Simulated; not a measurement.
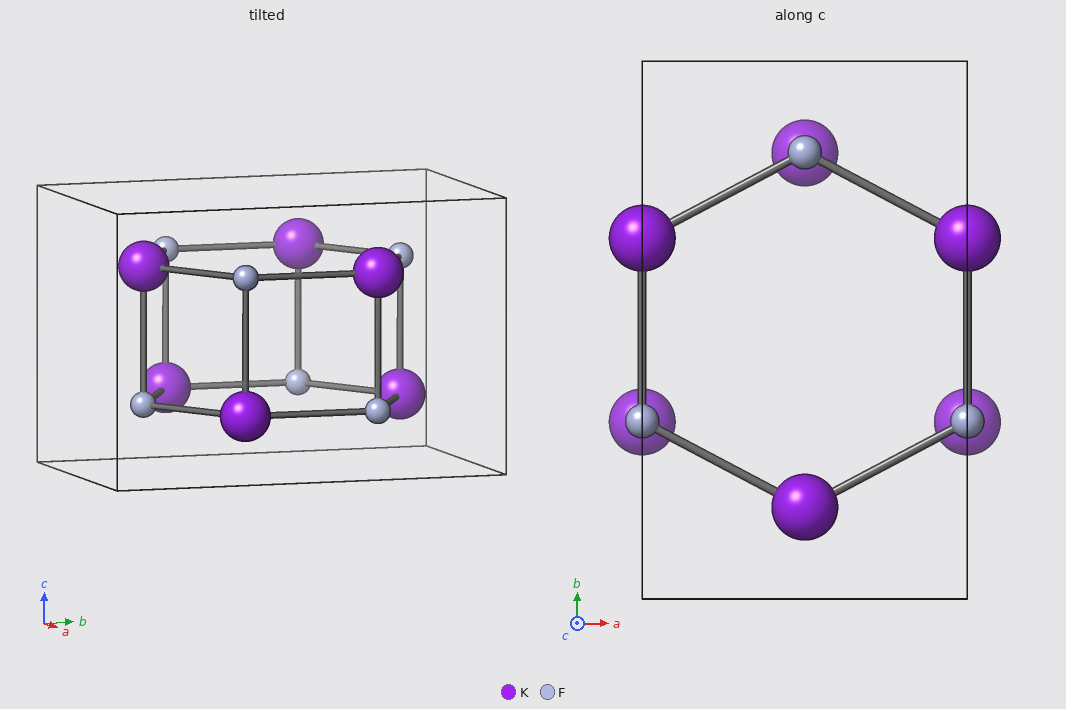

The crystal in a ball-and-stick representation, seen slightly off an axis and along the c axis. Atoms at the boundary of the conventional unit cell (the box) are drawn once for each face, edge or corner they touch.

KF, space group Cmcm (No. 63), a = 4.696 Å, b = 7.768 Å, c = 5.271 Å, α = 90.00°, β = 90.00°, γ = 90.00°. It goes back to a structure type filled with these elements by a generator (whether the compound takes this form wasn't checked). The cell was then strained or its atoms displaced on purpose. It was the input of a calculation with the program.

This one geometry was computed with an electronic-structure code (DFT, plane waves, PAW) at three levels of theory: PBE, HSE06 and r2SCAN. It was relaxed with r2SCAN and then strained.

Question: How does the band gap change with the level of theory?

Answer: PBE: a gap of 5.21 eV, direct; r2SCAN: a gap of 5.81 eV, direct; HSE06: a gap of 7.09 eV, direct.

Question: Collect the results in a table.

Answer:
| level | cutoff (eV) | k-mesh of the run's cell | gap (eV) | pressure (GPa) |
| --- | --- | --- | --- | --- |
| PBE | 420 | 6×6×6 | 5.21 | 0.1 |
| HSE06 | 420 | 6×6×4 | 7.09 | -0.5 |
| r2SCAN | 500 | 6×6×6 | 5.81 | -1.0 |

Gaps are taken on the k-mesh, the band path or extra points of each run.

Wall time of the runs with 4 atoms in the input: PBE single point, 3.9 s; r2SCAN single point, 8.8 s; HSE06 single point, 2.2 min. They ran on 4 threads of Arm Neoverse N1. Launch command: `dft run input.yaml --threads 4 --pin off --max-ram 3686MiB --backend cpu --events-out ev --progress --plain --runs-dir out`. This isn't a like-for-like benchmark. The hosts were shared, and the program was a development build.
